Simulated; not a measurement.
Consider Ti3Al (amorphous cell).

Input file:

```
crystal:
  lattice:
    - [5.07901, -0.298095, -0.117396]
    - [-0.299431, 5.230935, -0.215942]
    - [-0.126443, -0.213305, 5.250159]
  atoms:
    - { symbol: Ti, position: [0.5956026333, 0.7102952405, 0.5768474446] }
    - { symbol: Ti, position: [0.210538105, 0.3551397786, 0.1790662506] }
    - { symbol: Ti, position: [0.0921838079, 0.5001581693, 0.6903244557] }
    - { symbol: Ti, position: [0.1254988832, 0.9931703583, 0.5689430593] }
    - { symbol: Ti, position: [0.7017706177, 0.2101396736, 0.3570263829] }
    - { symbol: Ti, position: [0.8285333771, 0.7144829475, 0.1195648104] }
    - { symbol: Al, position: [0.6378821258, 0.2259496682, 0.8513847221] }
    - { symbol: Al, position: [0.3407733772, 0.8599510197, 0.0730853872] }
basis:
  ecutwfc: 420
kpoints:
  mp_grid: { grid: [7, 7, 6] }
hamiltonian:
  xc: pbe
scf:
  occupations: { method: gaussian, width: 0.1 }
  n_extra_bands: 8
output:
  forces: true
  stress: true
  eigenvalues: true
  populations: true
  dos:
    method: { smearing: { sigma: 0.1, scheme: gaussian } }
    projected: true
    de: 0.02
  write_density: true
  write_potential: true
  elf: true
  volumetric_format: npy
```

Launched as:

```sh
dft run input.yaml --threads 2 --pin off --max-ram 5120MiB --backend cpu --events-out ev --progress --plain --runs-dir out
```

Computed without spin polarisation.

All numbers below come from an electronic-structure code, DFT PBE, scalar-relativistic, plane waves, PAW.

> What will maps of the valence pseudo-density and electron localisation function show?

Ti–Al (2.76 Å): ρ at the midpoint is about 0.22 e/Å³; the ELF is about 0.35 at the midpoint.

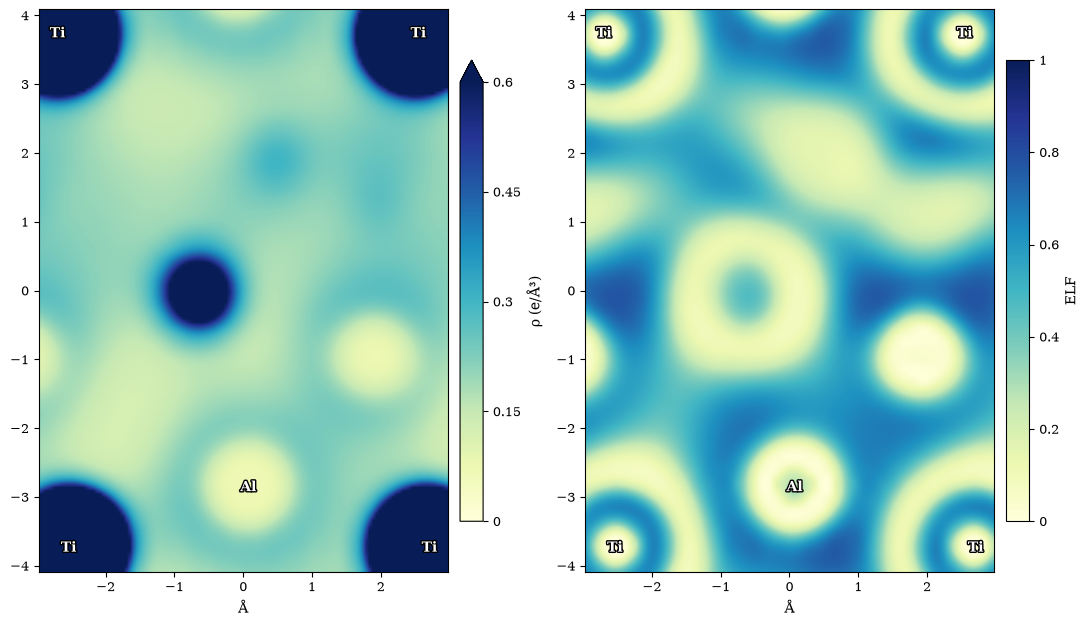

Computed valence pseudo-density and electron localisation function on the (101) plane of the calculation cell, in this order. Atoms just off the plane (Ti, 0.8 Å away and Al, 0.4 Å away) can leave unmarked features too.

In a PAW calculation such maps are meaningful between the atoms, not at the nuclei.

Run time: the PBE single point behind this (8 atoms in its input) took 2 min of wall time on 2 threads of Intel Xeon at 2.5 GHz (Skylake/Cascade Lake), with a peak memory of 0.88 GiB. The host was shared, so the time is rough. The program was a development build.
